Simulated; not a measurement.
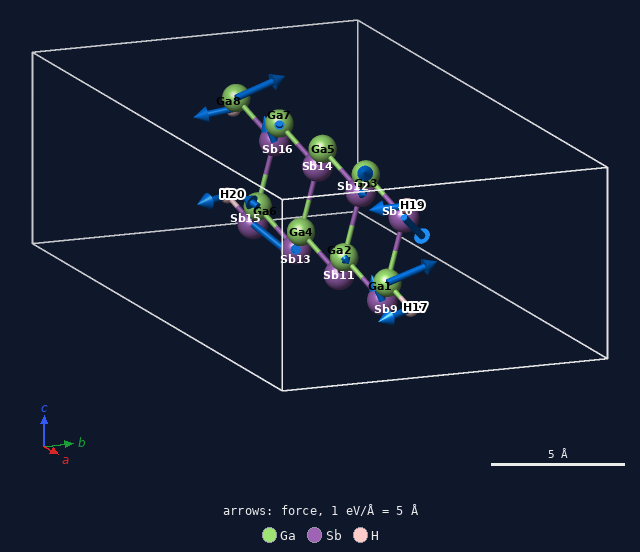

Starting geometry of a wire of composition Ga2Sb2H with the computed forces as blue arrows. A ball-and-stick model of the cell of the calculation, with the vacuum cut short, seen slightly off an axis.

Case: armchair ribbon, 8 formula units a period, edges capped with H.

These are results of DFT PBEsol, scalar-relativistic, plane waves, PAW, not measurements.

Input
```yaml
crystal:
  lattice:
    - [26.9, 0.0, 0.0]
    - [0.0, 10.0, 0.0]
    - [0.0, 0.0, 7.4659244539]
  atoms:
    - { symbol: Ga, position: [0.7804198369, 0.4661350181, 0.3333333333] }
    - { symbol: Ga, position: [0.6201799301, 0.4661350181, 0.3333333333] }
    - { symbol: Ga, position: [0.7002998835, 0.4661350181, 0.8333333333] }
    - { symbol: Ga, position: [0.4599400233, 0.4661350181, 0.3333333333] }
    - { symbol: Ga, position: [0.5400599767, 0.4661350181, 0.8333333333] }
    - { symbol: Ga, position: [0.2997001165, 0.4661350181, 0.3333333333] }
    - { symbol: Ga, position: [0.3798200699, 0.4661350181, 0.8333333333] }
    - { symbol: Ga, position: [0.2195801631, 0.4661350181, 0.8333333333] }
    - { symbol: Sb, position: [0.7002998835, 0.5338649819, 0.1666666667] }
    - { symbol: Sb, position: [0.7804198369, 0.5338649819, 0.6666666667] }
    - { symbol: Sb, position: [0.5400599767, 0.5338649819, 0.1666666667] }
    - { symbol: Sb, position: [0.6201799301, 0.5338649819, 0.6666666667] }
    - { symbol: Sb, position: [0.3798200699, 0.5338649819, 0.1666666667] }
    - { symbol: Sb, position: [0.4599400233, 0.5338649819, 0.6666666667] }
    - { symbol: Sb, position: [0.2195801631, 0.5338649819, 0.1666666667] }
    - { symbol: Sb, position: [0.2997001165, 0.5338649819, 0.6666666667] }
    - { symbol: H, position: [0.8291908632, 0.5073639468, 0.2318791507] }
    - { symbol: H, position: [0.1708091368, 0.5073639468, 0.7318791507] }
    - { symbol: H, position: [0.8335398719, 0.4889595882, 0.7771677191] }
    - { symbol: H, position: [0.1664601281, 0.4889595882, 0.2771677191] }
basis:
  ecutwfc: 420
kpoints:
  mp_grid: { grid: [1, 1, 5] }
hamiltonian:
  xc: pbesol
scf:
  occupations: { method: gaussian, width: 0.05 }
output:
  forces: true
  stress: true
  eigenvalues: true
  populations: true
  write_density: true
  write_potential: true
  elf: true
  volumetric_format: npy
relax:
  adjacent_minimum: "off"
  f_tol: 0.02
  max_steps: 45
  cell: { fix: [a, b, alpha, beta, gamma], stress_tol: 0.03 }
```

Run as
```bash
dft run input.yaml --threads 4 --pin off --max-ram 11264MiB --backend cpu --events-out ev --progress --plain --runs-dir out
```

**Is this structure relaxed? If not, where do the atoms go?**

It isn't relaxed: the largest force vector, on Sb atoms, is 0.47 eV/Å. The final displacements have little in common with the starting forces (cosine between the two patterns 0.10). The largest moves relative to the structure's centre, 5.71 Å, are those of H17 and H18. Largest moves by element: H 5.71 Å, Ga 3.30 Å, Sb 2.80 Å. Along the periodic axis the drawn cell goes c 7.466 → 7.293 Å (−2.3 %). Among the contacts that change: Ga3–Sb10 2.579 → 2.621 Å, Ga3–Sb9 2.579 → 2.599 Å, Sb10–H19 1.710 → 1.721 Å, Ga1–Sb9 2.579 → 2.587 Å. Among the angles between lasting bonds that change: Ga6–Sb15–H20 113.4° → 93.7°, Ga7–Sb16–Ga8 113.4° → 95.8°, Ga8–Sb15–H20 113.4° → 97.8°. After 38 accepted moves (42 points after the start) the energy has fallen by 1.431 eV per cell of the calculation. The largest force component goes from 0.41 to 0.012 eV/Å. The line search rejected the trial steps at points 28, 35, 37 of the run, counted from 0. The SCF was repeated once at an unchanged geometry on a basis and grid sized afresh for the cell, which shifted the energy by 3.1 meV per cell of the calculation at most.

Run time: the PBEsol cell relaxation behind this (20 atoms in its input) took 14 min of wall time on 4 threads of Intel Xeon 6975P-C (Granite Rapids), with a peak memory of 3.8 GiB. The host was shared, and the program was a development build.
